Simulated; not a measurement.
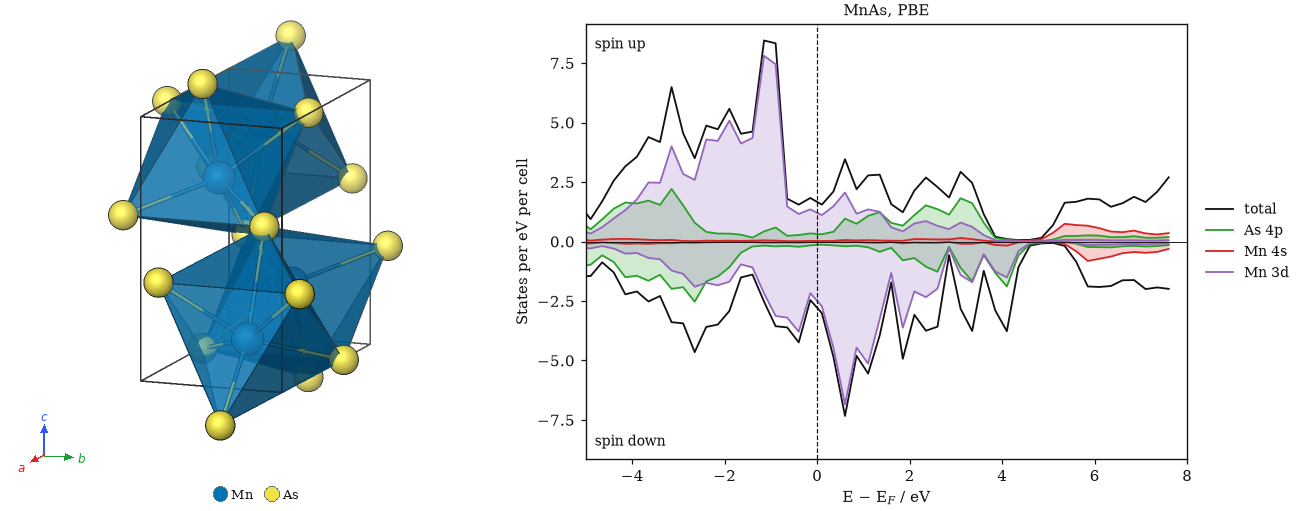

Write a caption that states what the plot shows.

Density of states of MnAs, space group Pnma, 8 atoms in the cell, beside the structure. Level of theory: DFT with PBE, PAW plane waves, spin-polarised, 3×4×6 k mesh, Fermi-Dirac smearing of 0.1 eV. Energies are counted from the Fermi level. The partial curves are projected on Löwdin-orthogonalised atomic shells. Spin-down states are drawn negative.

It is a metal. The density of states at the Fermi level is about 4.4 per eV and cell (mean within 0.25 eV), or 0.55 per atom. By projected weight, the states within 0.3 eV of the Fermi level are Mn 3d (85 %). At the Fermi level spin up gives about 1.7 and spin down about 2.7 states per eV, a polarisation (up − down)/(up + down) of about −0.2. The two spin channels differ: the cell has a net moment of 7.2 μB, with spin up in the majority.

The structure was built from a prototype or by substitution, so it need not be a known phase. The atoms aren't at rest in this cell (largest force 0.4 eV/Å), so the relaxed material can differ.

The run behind this (8 atoms in its input) took 2.4 min of wall time on one thread (processor not recorded). The program was a development build.
